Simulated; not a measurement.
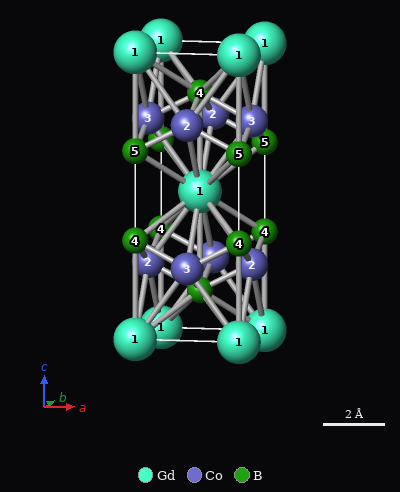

Fig. 1: The structure (ball-and-stick view of the cell 2 times as large as that of the calculation, set on its symmetry axes, seen slightly off an axis; atoms are numbered from 1 in the order of the input).

Run report: GdCo₂B₂, band-structure calculation

- system: GdCo₂B₂ (5 atoms in the cell)
- method: DFT PBE+U, scalar-relativistic, plane waves, PAW, Ueff = 6 eV on Gd f, spin-polarised

Figures and captions count atoms from 1; the log counts them from 0 in places.

**What the program printed**
```
Warning: checkpoint.read: spin seed differs: saved 0d075726ec5c…, current 3e107d7be0da…; the loaded state replaces the seed-built initial guess (but the starting_ns of a DFT+U solve that opens without the state's occupation matrices), so the run may converge into the producing seed's basin, or, where the symmetry group that follows from this deck's starting moments and starting_ns does not hold the saved magnetisation, lose that magnetisation at its first build. Where atoms have moved since the state was saved, this difference can also decide whether moments are moved with them. A self-consistent run of this deck without the state starts from its starting moments and, under a DFT+U term, its starting_ns
Warning: checkpoint.read: basis.fft_grid_basis: the saved state records [[1, 0, 1], [0, 1, 1], [0, 0, 1]]; without it this run's FFT boxes would lie on [[1, 0, 0], [0, 1, 0], [0, 0, 1]]; this run lays them on the saved basis, on which the saved density and orbitals are stored
Gd: projections on atomic orbitals take those of the free atom [Kr 4d10] 4f7 5s2 5p6 5d1 6s2, of charge +0.00 (hamiltonian.pseudopotentials.projection_atoms); the dataset's partial waves leave at most 2.5e-4 of an orbital's norm unspanned inside its sphere
Co: projections on atomic orbitals take those of the free atom [Ne] 3s2 3p6 3d7 4s2, of charge +0.00 (hamiltonian.pseudopotentials.projection_atoms); the dataset's partial waves leave at most 1.4e-6 of an orbital's norm unspanned inside its sphere
B: projections on atomic orbitals take those of the free atom [He] 2s2 2p1, of charge +0.00 (hamiltonian.pseudopotentials.projection_atoms); the dataset's partial waves leave at most 3.0e-9 of an orbital's norm unspanned inside its sphere
scf.n_extra_bands = 26 over 29 filled bands (N_el = 58.0): the run solves 55 bands
Engine: dft, aarch64-unknown-linux-gnu
Pseudopotentials: kind: paw
Pseudopotential: Gd, paw, valence charge 18, recommended cutoff 420 eV (normal), Gd.paw
Pseudopotential: Co, paw, valence charge 17, recommended cutoff 420 eV (normal), Co.paw
Pseudopotential: B, paw, valence charge 3, recommended cutoff 420 eV (normal), B.paw
Functional definition: PBE
  parameter kappa = 0.804
  parameter beta = 0.06672455060314922
  exchange = pbe_x(kappa = kappa, mu = beta*pi^2/3)
  correlation = pbe_c(beta = beta)
Crystal: 5 atoms, lattice volume = 60.908 Å³
Basis set: ecut = 420 eV, 1161 PW (Γ), FFT grids on a1+a3, a2+a3, a3, exchange–correlation on 48×48×80 points (8 copies of the dense FFT grid, shifted against one another)
Bands: 55, of which v1, the nominal top of the filled ones, is band 29 counted from 1 (28 counted from 0)
Symmetry: 16 space group operations
Space group: I4/mmm (ITA 139), of the structure as read, at distance tolerance 3.9e-5 Å
Magnetic group: BNS 139.531 (UNI 1191), of the structure as read, at distance tolerance 3.9e-5 Å
k-points: 102 of 1000
Non-local potential: Gd, projectors of the file, l = 0: 3, l = 1: 2, l = 2: 2, l = 3: 3
Non-local potential: Co, projectors of the file, l = 0: 3, l = 1: 2, l = 2: 3, l = 3: 1
Non-local potential: B, projectors of the file, l = 0: 2, l = 1: 2, l = 2: 1
PAW form: soft (Blöchl's): semilocal exchange-correlation on the pseudo side does not see the compensation charge
PAW one-centre angular grid: Gd, 590 points (default); XC on 64 Gauss nodes
PAW one-centre angular grid: Co, 590 points (default); XC on 64 Gauss nodes
PAW one-centre angular grid: B, 110 points (default); XC on 64 Gauss nodes
Initial density: read from a saved state, or passed on in memory by an earlier SCF of this step, an earlier step, the calling program or the single point that the run made first
Starting moments: Σ|m| = 7.88 μB on 3 of 5 sites; this step starts from the density that it was given
Initial wavefunctions: pseudopotential atomic-orbital guess
Functional: x = pbe(κ = 0.804, μ = 0.2195149727645171), c = pbe(β = 0.06672455060314922)
iter 1 solved again at ethr=1.95e-8 eV; its pass at ethr=3.10e-3 eV (dr2=1.13e-5 eV) is discarded
SCF iter   1: F=—  HF=-19898.897527 eV  |F-HF|=—  |Δ(HF+E_count)|=         —  Δρ=5.54e-7 (↑1.90e-7 ↓5.54e-7)  dr2=2.28e-10  dr2_m=2.27e-11  M=7.146 μB ∫|m|=7.365 μB  β_m=0.30  ethr=1.95e-8  ⟨swp⟩=4.1  Hψ=86675  notcnv=0
eigensolver tolerance schedule: the retry pair's looser diagonalisation over-reported the residual by 49664.47 of it (diagonalisation noise at 0.46 of the residual, at the tolerance the schedule requests for it); recorded, not acted on — ethr = c·dr2/N_el stays at c = 1.0e-1
preconditioner: auto → Kerker (q_TF=auto, 2.706 Å⁻¹)  [metal: Δε(μ)=0.007 eV  Ē_g=16.043 eV  σ=0.050 eV  W_gap=0.08  n_scr=24 (ndim 8)  ℏωp=30.1 eV  f_vac=0.000  D(μ)=2.35/eV (n_scr^D=24)]
spin=Collinear: Kerker preconditioning applied to the charge; magnetization (m = ρ↑ − ρ↓) channel mixes plain (no charge-response kernel on spin).
SCF iter   2: F=-19898.897527 eV  HF=-19898.897527 eV  |F-HF|=1.12e-9  |Δ(HF+E_count)|=   1.01e-7  Δρ=8.61e-7 (↑7.96e-7 ↓8.61e-7)  dr2=1.18e-9  dr2_m=8.53e-13  M=7.146 μB ∫|m|=7.365 μB  ethr=1.00e-12  ⟨swp⟩=11.3  Hψ=59068  notcnv=0
SCF 1 converged in 2 iterations: F = -19898.897527 eV  dr2 = 1.18e-9
  greatest PAW one-centre occupation: 1.000 electrons in one spin orbital (limit 2), on the Co atom at site 2 (counted from 0), in its partial waves of l = 0
NSCF: frozen V_eff on 130 k-points
NSCF: frozen V_eff on 288 k-points
SCF converged after 2 iterations
Magnetization: 7.1458 μB (32.5729 up, 25.4271 down)
Absolute magnetization: 7.3647 μB (∫|ρ↑−ρ↓|, with the PAW one-centre terms)
Spin contamination: 0.0346 ħ² per cell (⟨S²⟩ above its minimum at these occupations)
Per-site moments (μB) at R_I (Å): [(7.071244084615138, 1.208811902399777), (-0.038482338748113874, 0.8229555104704996), (-0.03848233874811381, 0.8229555104704996), (-0.010715642303789725, 0.8229555104704996), (-0.010715642303789373, 0.8229555104704998)]
Free energy (F): -19898.897527 eV
Harris-Foulkes:  -19898.897527 eV  (|F-HF|=1.12e-9)
Internal energy: -19898.894590 eV  (E = F + TS)
E sigma→0 (E₀):  -19898.896059 eV
Entropy (-TS):   -0.002937 eV (-0.587 meV/atom)
Fermi energy:    15.618798 eV
--- Per-component energies (eV) ---
  E_band       = -527.068677
  E_kinetic    = 1416.031880
  E_local      = -9211.614023  (includes V_loc(G=0)·N_el)
  E_nonlocal   = 1209.403216
  E_hartree    = 3952.985154
  E_xc         = -620.426993
  E_vxc        = -746.148442  (∫ρ·V_xc dr)
  E_hubbard    = 0.096248  (on-site DFT+U / exact-exchange correction)
  E_vhub       = -20.869369  (the Hubbard potential's part of the band-sum identity)
  E_paw        = -9631.784202  (= ΣΔE_a)
  E_vpaw       = -1079.846265  (= ΣTr[D̂ρ^β])
  E_aug_tail   = 0.000199  (compensation charges beyond the density's cutoff)
  E_ewald      = -7013.586068
  E_smearing   = -0.002937  (= −TS)
  E_closure    = -0.000000  (closes the sum)
  Σ components = -19898.897527   (vs F -19898.897527, Δ=0.00e0)
--- Forces (eV/Å), atoms counted from 1 ---
  atom   1  Gd    -0.00000000     0.00000000    -0.00000000
  atom   2  Co     0.00000000     0.00000000     0.00000000
  atom   3  Co     0.00000000     0.00000000     0.00000000
  atom   4  B      0.00000000     0.00000000     0.00184130
  atom   5  B      0.00000000     0.00000000    -0.00184130
  max |Σ_I F_I| component: 8.67e-19 eV/Å
--- Stress (GPa, compression-positive) ---
        0.038671      -0.000000       0.000000
       -0.000000       0.038671       0.000000
        0.000000      -0.000000       0.059116
  P = ⅓ Tr σ = 0.0455 GPa (0.455 kbar)
--- Band table (eV; the first three rows and the last of 204) ---
  k-point 0 ↑: bands = ["-79.3909", "-79.3577", "-42.8239", "-42.8239", "-42.6783", "-42.6783", "-42.5077", "-42.4743", "-29.2646", "-6.6627", "-6.5026", "-6.5026", "5.2258", "7.9060", "8.0004", "8.0171", "8.0171", "8.0846", "8.0846", "8.0870", "9.1092", "10.5101", "12.2348", "12.2348", "12.3324", "12.9275", "13.5430", "13.5430", "14.6220", "15.0657", "15.1264", "15.1264", "15.1532", "15.1599", "15.8968", "20.3011", "20.3011", "20.3121", "21.1474", "21.9095", "21.9095", "22.3833", "22.7791", "23.5706", "24.4372", "28.7009", "28.7009", "29.3390", "30.3259", "30.3259", "31.7419", "32.3685", "32.3685", "32.9365", "33.0577"]
  k-point 1 ↑: bands = ["-79.3893", "-79.3593", "-42.8258", "-42.8086", "-42.6942", "-42.6768", "-42.5061", "-42.4759", "-29.2597", "-6.6523", "-6.5481", "-6.5401", "5.4751", "7.9241", "8.0075", "8.0135", "8.0191", "8.0799", "8.0808", "8.0819", "9.1121", "10.7651", "11.9358", "12.3205", "12.5341", "12.6906", "13.0956", "13.8806", "14.4943", "14.8993", "14.9210", "15.0578", "15.2641", "15.3552", "16.1538", "18.6734", "20.4253", "21.0749", "21.1064", "21.2811", "21.9079", "22.7000", "23.1564", "24.3480", "24.8818", "27.8969", "28.2319", "29.4799", "29.6335", "30.3413", "31.0329", "33.0700", "33.3023", "33.5373", "34.7557"]
  k-point 2 ↑: bands = ["-79.3851", "-79.3634", "-42.8307", "-42.7686", "-42.7356", "-42.6731", "-42.5020", "-42.4801", "-29.2471", "-6.6581", "-6.6371", "-6.6253", "6.1700", "7.9566", "8.0079", "8.0226", "8.0277", "8.0635", "8.0761", "8.0763", "9.1504", "11.1333", "11.7453", "12.0318", "12.5678", "12.5740", "12.7496", "14.0953", "14.2756", "14.6044", "14.7057", "14.8950", "15.4138", "15.8340", "16.3708", "17.2701", "20.6547", "20.6830", "21.1040", "21.6299", "21.6631", "21.8974", "22.8537", "26.1403", "26.3635", "27.6483", "27.7155", "29.8400", "29.9627", "30.4448", "30.9995", "32.8248", "33.2534", "34.0360", "36.2824"]
  k-point 101 ↓: bands = ["-79.4382", "-79.4049", "-42.8607", "-42.8607", "-42.7153", "-42.7153", "-42.5732", "-42.5396", "-26.1524", "-4.5107", "-4.1856", "-4.1856", "6.2461", "7.9924", "10.5015", "11.9066", "11.9066", "12.3133", "12.7063", "13.6053", "13.6053", "13.7219", "15.0493", "15.8526", "15.9490", "15.9490", "16.9734", "17.2771", "18.5510", "19.0887", "19.2620", "19.2620", "19.3663", "19.5354", "19.5354", "19.9218", "20.0189", "20.0189", "21.3008", "21.6067", "22.1800", "22.1800", "23.8178", "24.7852", "26.8381", "27.0753", "27.0753", "27.1850", "31.1612", "32.8648", "33.6417", "33.6417", "34.3818", "35.6596", "35.6596"]
Occupation matrices written to [file]
--- Löwdin populations: 5 sites ---
  site symbol       q [e]    m [muB]
     0     Gd     17.5741     7.2434
     1     Co     16.3558    -0.0392
     2     Co     16.3558    -0.0392
     3      B      3.7371    -0.0117
     4      B      3.7371    -0.0117
  spilling = 0.004139 (of n_electrons = 58.000000)
--- Bader charges: 5 sites ---
  site symbol  charge [e]  shift [e]    m [muB]
     0     Gd      1.5545     0.0000     7.1590
     1     Co     -0.1811     0.0150    -0.0165
     2     Co     -0.1810     0.0150    -0.0165
     3      B     -0.5963     0.0150     0.0099
     4      B     -0.5962     0.0150     0.0099
  estimated error of the sums over rays = 1.2e-3 e
--- Occupation matrices: 1 shell (run DFT+U table (all-electron-ortho-atomic); ε = 1.45e-4) ---
  Gd0 f_4F: site group D4h (4/mmm)
  Gd0 f_4F up     Tr n = 6.9942  λ = 0.999 0.999 0.999 0.999 0.999 0.999 0.999  [xyz 1.00 B1u(1.00) | 5× xz2 0.20 Eu(0.80) | z3 1.00 A2u(1.00)]
  Gd0 f_4F dn     Tr n = 0.0264  λ = 0.002 0.002 0.004 0.004 0.004 0.004 0.004  [2× x(x2-3y2) 0.49 Eu(1.00) | 5× z3 0.20 Eu(0.40)]
  Tr n, λ and their labels are of the run-group-symmetrised matrices; stabiliser: 16 of 32 elements of G0×{1,Θ} (closed), max defect 2.7e-15 at τ = 3.1e-5
```

**File bader_charges.tsv**
```
# site	symbol	x_ang	y_ang	z_ang	partial_charge_e	electrons	volume_ang3	relative_density_drop	shared_charge_e	partial_wave_shift_e	spin_moment_mub
# quadrature_error_electrons = 1.2e-3
0	Gd	0.0000	0.0000	0.0000	1.55454	62.44546	16.38	-	1.55454	0.00000	7.15903
1	Co	0.0000	1.7790	2.4058	-0.18106	27.18106	11.37	-	-0.18106	0.01500	-0.01652
2	Co	1.7790	0.0000	2.4058	-0.18099	27.18099	11.37	-	-0.18099	0.01500	-0.01652
3	B	0.0000	0.0000	3.3088	-0.59627	5.59627	10.89	-	-0.59627	0.01500	0.00988
4	B	0.0000	0.0000	6.3142	-0.59622	5.59622	10.89	-	-0.59622	0.01500	0.00988
```

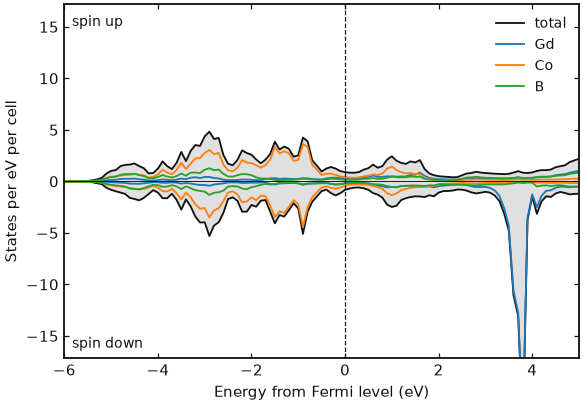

Fig. 2: Density of states (projected on Löwdin-orthogonalised atomic shells), with energies from the Fermi level. There are states at the Fermi level: a metal at this level of theory.

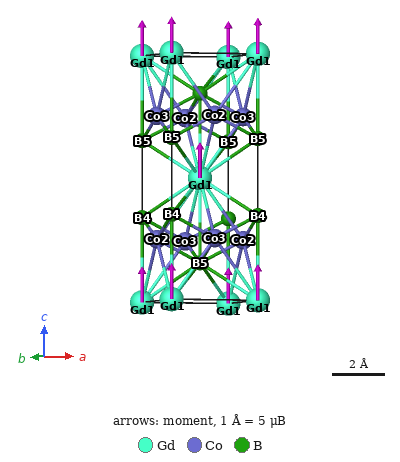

Fig. 3: Magnetic moments of the sites as pink arrows (ball-and-stick view of the cell 2 times as large as that of the calculation, set on its symmetry axes, seen at an oblique angle; atoms are numbered from 1 in the order of the input); small moments hardly show. The run is collinear, so the axis drawn is arbitrary. Site moments: Gd1 (7.07 μB). They are counted near the atoms and needn't add up to the moment of the cell.

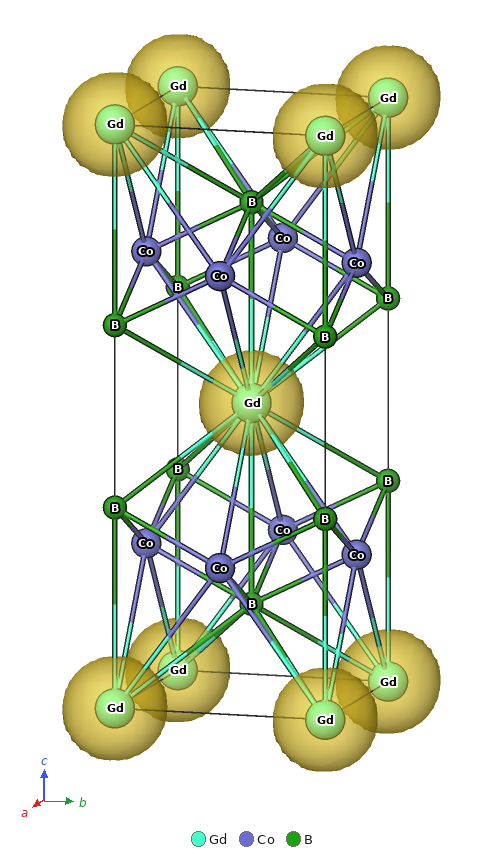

Fig. 4: Isosurfaces of the spin density (up minus down) at +0.3 (yellow) and −0.3 e/Å³ (cyan), seen slightly off an axis. Sticks mark near contacts. The outline is the cell set on symmetry axes. The cell of the calculation (5 atoms) carries 7.1 μB net. Only one sign reaches the isovalue. The fields are those of the smooth PAW valence density.

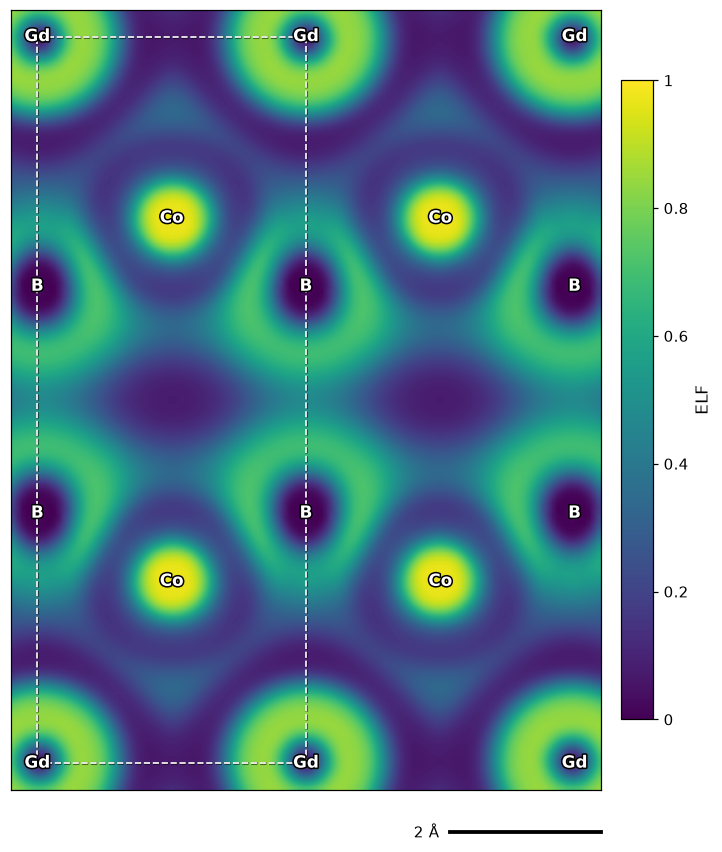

Fig. 5: Electron localisation function on the (100) plane of the conventional cell. The section cuts through Gd, Co and B sites. Co–B (2.00 Å): the ELF is about 0.35 at the midpoint. Gd–Co (2.99 Å): the ELF is about 0.15 at the midpoint (no localised pair between them). Gd–B (3.31 Å): the ELF is about 0.15 at the midpoint; a polar contact without a shared pair, in a metal. The strong features right at Gd and Co lie inside the PAW spheres (semicore, d or f shells) and say nothing about bonding.

This output came from the following input.

**The input**
```yaml
crystal:
  lattice:
    - [-1.7789638565, 1.7789638565, 4.8115016423]
    - [1.7789638565, -1.7789638565, 4.8115016423]
    - [1.7789638565, 1.7789638565, -4.8115016423]
  atoms:
    - { symbol: Gd, position: [0.0, 0.0, 0.0], spin: 7.78 }
    - { symbol: Co, position: [0.75, 0.25, 0.5], spin: -0.05 }
    - { symbol: Co, position: [0.25, 0.75, 0.5], spin: -0.05 }
    - { symbol: B, position: [0.3438421256, 0.3438421256, 0.0] }
    - { symbol: B, position: [0.6561578744, 0.6561578744, 0.0] }
basis:
  ecutwfc: 420
  ecutrho_ratio: 4
kpoints:
  mp_grid: { grid: [10, 10, 10] }
  band_path:
    path:
      - [[0.0, 0.0, 0.0], [0.0, 0.0, 0.5], [0.25, 0.25, 0.25], [0.0, 0.5, 0.0], [0.0, 0.0, 0.0], [0.5, 0.5, -0.5], [0.28417535, 0.71582465, -0.28417535]]
      - [[-0.28417535, 0.28417535, 0.28417535], [0.0, 0.0, 0.0]]
      - [[0.0, 0.0, 0.5], [-0.0683507, 0.0683507, 0.5]]
      - [[0.5, 0.5, -0.0683507], [0.5, 0.5, -0.5]]
    npoints: 14
hamiltonian:
  xc: pbe
  hubbard: { sites: [{ species: Gd, l: f, u_eff: 6.0 }] }
scf:
  occupations: { method: gaussian, width: 0.05 }
  lower_state_search: "off"
  n_extra_bands: 26
output:
  forces: true
  stress: true
  eigenvalues: true
  populations: true
  hubbard: { sites: [{ species: Gd, l: f }] }
  dos: { projected: true, de: 0.02, nscf_kmesh: { grid: [15, 15, 15] } }
  bader: true
  write_density: true
  write_potential: true
  elf: true
  volumetric_format: npy
magnetization:
  spin_polarized: true
checkpoint:
  read: start.run
  write: ck
  compress: false
  write_wavefunctions: false
  write_every: 100000
```

Launch command:
```bash
dft run input.yaml --threads 4 --pin off --max-ram 8192MiB --backend cpu --events-out ev --progress --plain --runs-dir out
```

**Results in brief**

```json
{"quantity": "outcome", "value": "converged"}
{"quantity": "space group (tolerance 0.01 Å)", "value": "I4/mmm (139)"}
{"quantity": "electrons treated", "value": "58"}
{"quantity": "free energy", "value": "−19898.8975 eV"}
{"quantity": "Fermi energy", "value": "15.619 eV"}
{"quantity": "gap on the k-point mesh", "value": "none (metallic)"}
{"quantity": "net moment of the cell", "value": "7.15 μB"}
{"quantity": "integrated absolute moment", "value": "7.36 μB"}
{"quantity": "pressure", "value": "0.05 GPa"}
{"quantity": "largest force (length of the vector)", "value": "0.002 eV/Å"}
{"quantity": "hardware", "value": "4 threads of Arm Neoverse V2, 24 GiB of memory available, shared host"}
{"quantity": "wall time", "value": "47 s (CPU time 3.1 min)"}
{"quantity": "peak memory", "value": "1.5 GiB"}
```

**Notes**

Warnings of the run: no lower state was ruled out. DFT+U on an f shell has many self-consistent states, and spin–orbit coupling is left out here.
